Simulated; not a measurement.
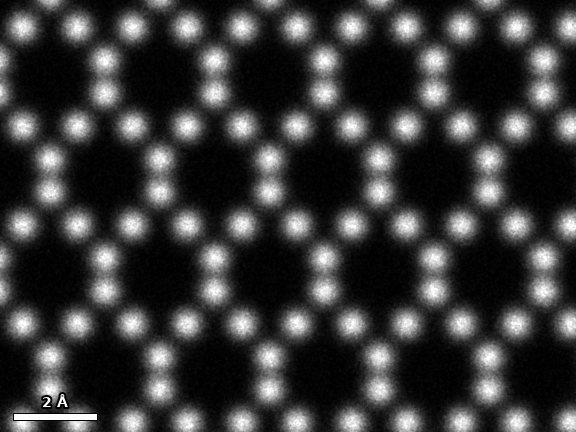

HAADF-like image of a crystal. Simulation: incoherent imaging, intensity Z^1.6 per atom, probe width 0.55 Å, thin sample. Shot noise was added.

Question: What two-dimensional lattice does the image show, and how large is its cell?

Answer: The pattern repeats on a centred rectangular net of 2.7 × 4.8 Å.

Question: Which plane group does this projection have?

Answer: c2mm: perpendicular mirror lines on a centred net, with further twofold points between them.

Question: How many columns does the smallest repeating cell hold, and how many levels of brightness?

Answer: 4 columns in the primitive cell of 6.4 Å², all of one brightness.

The crystal is Mo (P6_3/mmc, No. 194) seen along [101]. Atomic positions: the end point of a relaxation with DFT, PBE, plane waves (420 eV) with PAW, scalar-relativistic; the starting structure was generated, so it need not be a known form of this composition.

The PBE relaxation behind this (4 atoms in its input) needed 66 s of wall time on one thread of Intel Xeon Platinum 8259CL (Skylake/Cascade Lake). The host was shared, and the program was a development build.
